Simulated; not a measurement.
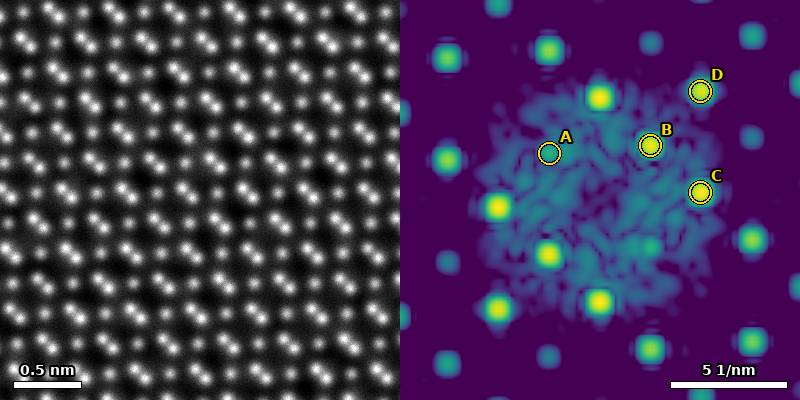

Integrated-DPC-like image of a crystal. Simulated as the projected potential of neutral atoms (B = 0.5 Å²) blurred by a 0.55 Å probe, the thin-sample limit of integrated differential phase contrast. Shot noise and the speckle of an amorphous layer were added.

The right panel is the modulus of the image's Fourier transform on a logarithmic scale.

Question: Which lattice spacings do the marked spots stand for, and what angle do A and B enclose?

Answer: A: 3.3 Å, B: 3.1 Å, C: 2.3 Å, D: 1.5 Å; A and B enclose about 90°.

The crystal is Te2Mo (I4/mcm, No. 140) along [100]; the spots are (020), (0 0 -2), (0 -2 -2) and (0 0 -4). Structure used: the geometry relaxed with DFT, PAW plane waves, pbe; the starting structure was generated, so it need not be a known form of this composition.

The run behind this (6 atoms in its input) needed 2.4 min of wall time on 2 threads of Arm Neoverse N1, with a peak memory of 0.64 GiB. The host was shared, and the program was a development build.
